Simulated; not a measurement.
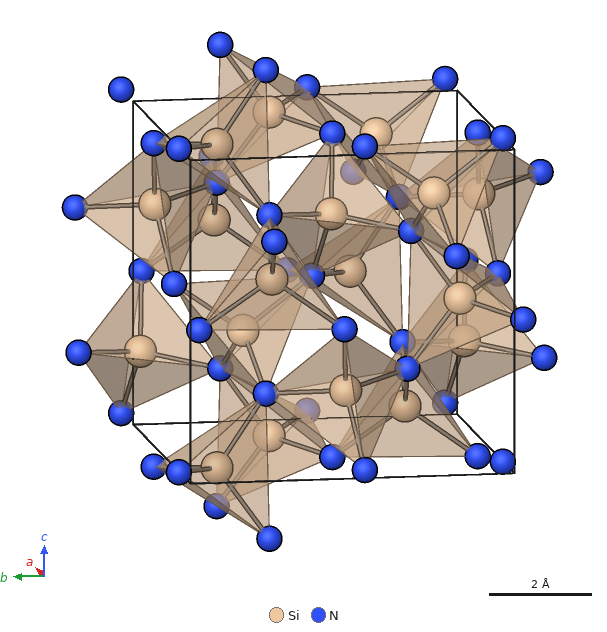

The figure gives a polyhedral picture of the atoms, viewed from a general direction. The parallelepiped is the conventional unit cell. A few atoms beyond the faces are included. Cell: a = 6.475 Å, b = 6.475 Å, c = 6.475 Å, α = 90.00°, β = 90.00°, γ = 90.00°.

- It has the composition Si₃N₄.
- Its lattice is body-centred cubic, its space group I-43d (No. 220).
- One cell contains 12 Si, 16 N, 28 atoms in all.
- The polyhedra are SiN4 tetrahedra; they share corners.
- Each Si atom is coordinated by four N in a tetrahedral arrangement at about 1.8 Å. Each N has three Si in a trigonal planar arrangement at about 1.8 Å.
- The bonds build a three-dimensional framework.

The cell started as a structure as deposited in the Crystallography Open Database. Earlier steps of the study may have refined or changed the cell and positions. A calculation with the program used it as input.

The run behind this (14 atoms in its input) took 83 s (wall time) on one thread of Intel Xeon Platinum 8488C (Sapphire Rapids). The host was shared, and the program was a development build.
